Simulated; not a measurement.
SiC

```
CELL_PARAMETERS angstrom
0.00000 -2.13449 2.13449
-2.13449 2.13449 0.00000
-4.37350 -4.37350 -4.37350
ATOMIC_POSITIONS crystal
Si 0.00000 0.00000 0.99920
Si 0.33333 0.66667 0.66587
Si 0.66667 0.33333 0.33253
C 0.00000 0.00000 0.75080
C 0.33333 0.66667 0.41747
C 0.66667 0.33333 0.08413
```

Space group R3m; started from the zincblende prototype, which need not be the ambient phase; changed on purpose from its base cell (epitaxial 111 strain -2.0%); computed pressure about 12 GPa in this cell.

The calculation used DFT, PBE, plane waves, PAW.

Q: What will maps of the valence pseudo-density and electron localisation function show?

A: Si–C (1.88 Å): ρ at the midpoint is about 0.89 e/Å³; the ELF peaks at about 0.95 between the atoms: a covalent bond.

Q: Does the calculation make it a metal, or give it a gap?

A: It is gapped, with a Kohn–Sham gap of 1.2 eV at the computed k-points, an upper bound to the gap of this method.

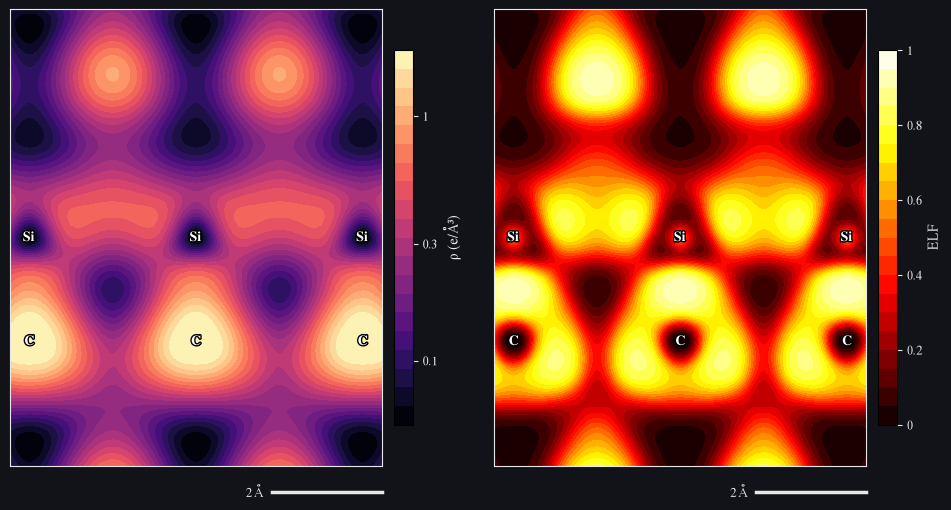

Computed valence pseudo-density and electron localisation function on the (100) plane of the conventional cell, in this order. Atoms just off the plane (Si, 0.9 Å away and C, 0.9 Å away) can leave unmarked features too.

The PBE single point behind this (2 atoms in its input) needed 1.8 s of wall time on 2 threads of AMD EPYC 7R13 (Zen 3), with a peak memory of 0.51 GiB. Command: `dft run input.yaml --threads 2 --pin off --max-ram 20275MiB --backend cpu --events-out ev --progress --plain --runs-dir out`. The host was shared, and the program was a development build.
